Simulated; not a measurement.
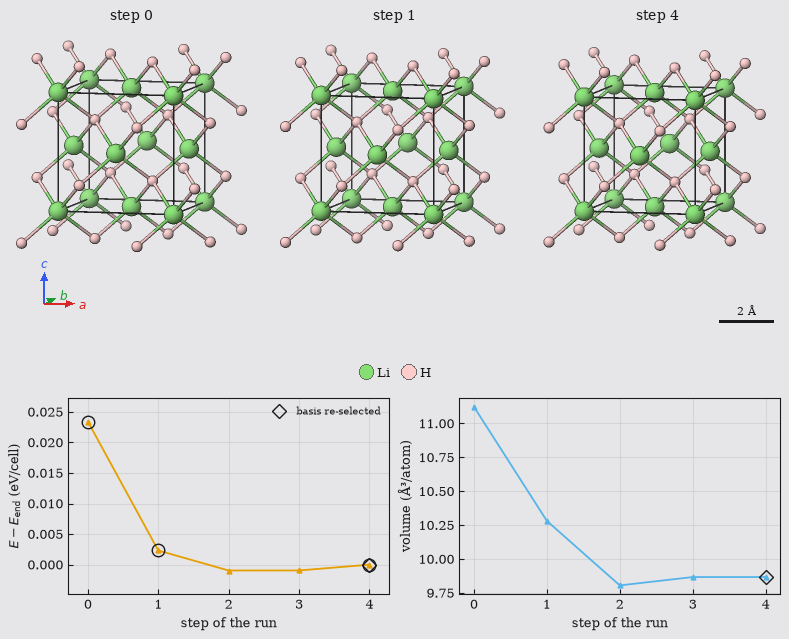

Frames of a relaxation of solid LiH (a generated structure, set up in F-43m), marked on the history of the run. Style: ball-and-stick. Shown: the conventional cell (4 times the calculation's cell), slightly off an axis. Lengths and directions refer to the drawn axes.

Case: cell and atoms relaxed from a first guess.

All numbers below come from DFT, PBE, PAW with the program's default frozen-core files, scalar-relativistic. (plane-wave cutoff 420 eV; k-point mesh 13 × 13 × 13; occupations fermi dirac; smearing width 0.05 eV; no spin polarisation; cell and atoms relaxed; force threshold 0.005 eV/Å; at most 80 steps)

### Describe the path.

Over 3 accepted moves (4 points after the start) the energy falls by 23.4 meV per cell of the calculation. All forces vanish by symmetry, so only the cell relaxes. The pressure goes from −2.70 to −0.05 GPa. At 1 point the geometry stayed and the basis and grid were re-selected for the new cell (energy shift of 1.0 meV per cell of the calculation at most each time). No atom moves by more than 0.005 Å relative to the cell. Cell: a = b = c 4.465 → 4.290 Å (−3.9 %). Volume −11.3 %. Among the contacts that change: H–Li 1.933 → 1.857 Å. The space group stays F-43m (No. 216). Energy changes below include the shifts from bases selected anew. From step 0 to 1: volume −7.6 %, energy −21.1 meV per cell of the calculation. From step 1 to 4: volume −4.0 %, energy −2.3 meV per cell of the calculation.

```csv
step,"E − E(0), meV/atom","pressure, GPa","volume, Å³/atom",note
0,0.00,-2.70,11.124,
1,-10.55,-1.06,10.282,
2,-12.18,0.16,9.806,
3,-12.18,-0.01,9.867,
4,-11.71,-0.05,9.867,"same geometry, new basis"
```

The run behind this (2 atoms in its input) needed 4.2 s (wall time) on one thread of Intel Xeon 6975P-C (Granite Rapids). The command was `dft run input.yaml --threads 1 --pin off --max-ram 2048MiB --backend cpu --events-out ev --progress --plain --runs-dir out`. The host was shared, so the time is rough. The program was a development build.
